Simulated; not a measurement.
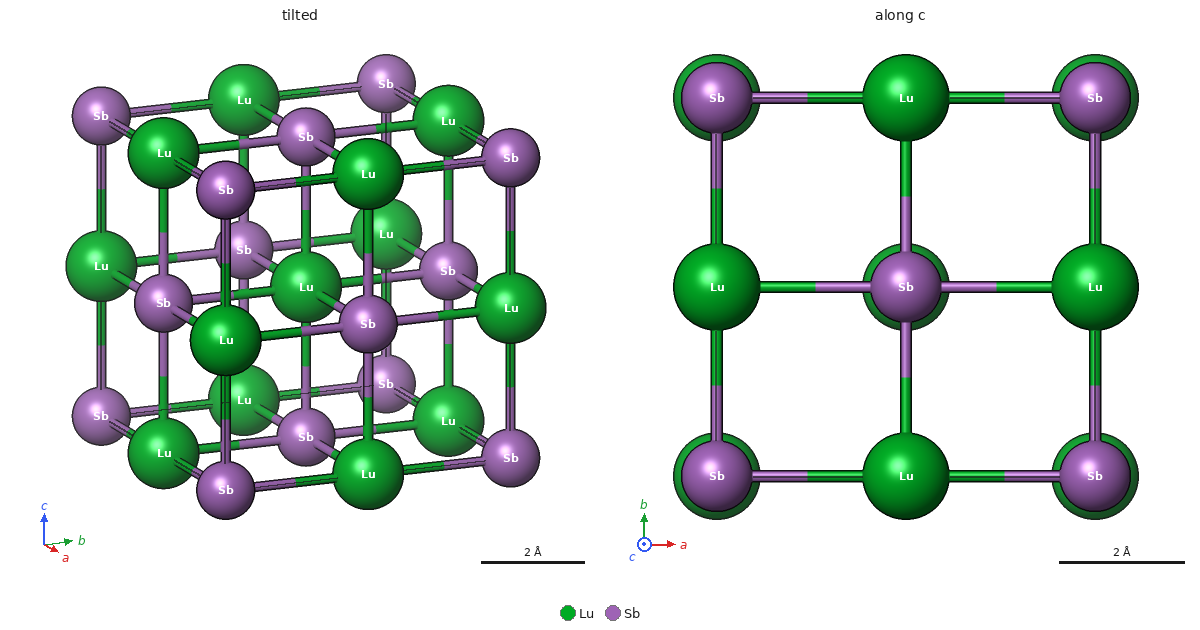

Drawn in the ball-and-stick manner and seen slightly off an axis and along the c axis. The frame is the conventional unit cell; atoms at its boundary are shown with their periodic copies.

LuSb, rock salt (NaCl type), space group Fm-3m (No. 225), a = 6.090 Å, b = 6.090 Å, c = 6.090 Å, α = 90.00°, β = 90.00°, γ = 90.00°. Origin of the cell: a structure type filled with these elements by a generator (whether the compound takes this form wasn't checked). Earlier steps of the study may have refined or changed the cell and positions. A calculation with the program used it as input.

This one geometry was computed with an electronic-structure code (DFT, plane waves, PAW) at five levels of theory: PBE, LDA, r2SCAN, PBEsol and PBE with spin-orbit coupling.

Q: Which level gives the highest pressure at this volume, and what does that say about its equilibrium volume?

A: Highest: PBE (0.0 GPa), r2SCAN (-0.4 GPa) and PBE with spin-orbit coupling (-0.2 GPa), which points to the largest equilibrium volume. Lowest, with the smallest volume: LDA (-5.1 GPa). Levels within 0.5 GPa of each other can't be told apart.

Q: How does the band gap change with the level of theory?

A: All levels give a metal.

Q: Collect the results in a table.

A:
| level | cutoff (eV) | k-mesh of the run's cell | gap (eV) | pressure (GPa) |
| --- | --- | --- | --- | --- |
| PBE | 420 | 10×10×10 | metal | 0.0 |
| LDA | 420 | 10×10×10 | metal | -5.1 |
| r2SCAN | 500 | 10×10×10 | metal | -0.4 |
| PBEsol | 420 | 10×10×10 | metal | -3.0 |
| PBE with spin-orbit coupling | 420 | 10×10×10 | metal | -0.2 |

Gaps are taken on the k-mesh, the band path or extra points of each run.

Wall time of the runs with 2 atoms in the input: PBEsol single point, 4.5 s; LDA single point, 4.9 s; r2SCAN single point, 14 s; PBE single point, 22 s; PBE single point with spin-orbit coupling, 40 s. They ran on 2 threads of Arm Neoverse N1. Launch command: `dft run input.yaml --threads 2 --pin off --max-ram 2662MiB --backend cpu --events-out ev --progress --plain --runs-dir out`. Each time covers all that its run computed. The hosts were shared, and the program was a development build.
